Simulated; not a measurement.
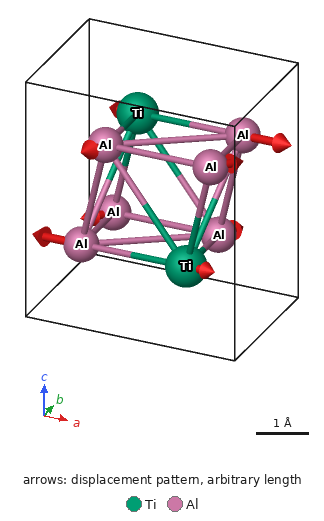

One vibrational mode of crystalline TiAl$_{3}$ (a generated structure) at the zone centre. Displacements are drawn as red arrows; their common scale and sign are arbitrary. The picture is a ball-and-stick view of the cell of the calculation, seen slightly off an axis.

All numbers below come from an electronic-structure code, DFT PBE, scalar-relativistic, plane waves, PAW.

Input
```yaml
crystal:
  lattice:
    - [5.5856556385, -2.89e-08, 0.0]
    - [-2.7928277942, 4.8373196942, 0.0]
    - [0.0, 0.0, 4.7100047894]
  atoms:
    - { symbol: Ti, position: [0.3333333333, 0.6666666667, 0.75] }
    - { symbol: Ti, position: [0.6666666667, 0.3333333333, 0.25] }
    - { symbol: Al, position: [0.8342902707, 0.6685805414, 0.75] }
    - { symbol: Al, position: [0.1657097293, 0.3314194586, 0.25] }
    - { symbol: Al, position: [0.3314194586, 0.1657097293, 0.75] }
    - { symbol: Al, position: [0.6685805414, 0.8342902707, 0.25] }
    - { symbol: Al, position: [0.1657097293, 0.8342902707, 0.25] }
    - { symbol: Al, position: [0.8342902707, 0.1657097293, 0.75] }
basis:
  ecutwfc: 420
kpoints:
  mp_grid: { grid: [12, 12, 8] }
hamiltonian:
  xc: pbe
scf:
  occupations: { method: fermi_dirac, width: 0.15 }
output:
  eigenvalues: true
phonons:
  method: dfpt
  eigenvectors: true
  qmesh: [2, 2, 2]
  temperatures: { t_max: 1000, t_step: 100 }
  qpath:
    path:
      - [[0.0, 0.0, 0.0], [0.5, 0.0, 0.0], [0.33333333, 0.33333333, 0.0], [0.0, 0.0, 0.0], [0.0, 0.0, 0.5], [0.5, 0.0, 0.5], [0.33333333, 0.33333333, 0.5], [0.0, 0.0, 0.5]]
      - [[0.5, 0.0, 0.5], [0.5, 0.0, 0.0]]
      - [[0.33333333, 0.33333333, 0.5], [0.33333333, 0.33333333, 0.0]]
    npoints: 8
```

Command:
```bash
dft run input.yaml --threads 4 --pin off --max-ram 8192MiB --backend cpu --events-out ev --progress --plain --runs-dir out
```

The frequencies depend somewhat on the k-mesh and the smearing.

Describe the mode and give its frequency.

Answer. This is the E₂g mode (doubly degenerate; one member of the set is drawn) at 345 cm⁻¹, the highest optical level, Raman-active by symmetry. Atoms of one kind move against one another, with no net shift of any sublattice; the kinetic energy is shared as Al 83 %, Ti 17 %.

The PBE phonon run behind this needed 11 min (wall time) on 4 threads of AMD EPYC 7R43 (Zen 3), with a peak memory of 3.4 GiB. The host was shared, so the time is rough. The program was a development build.
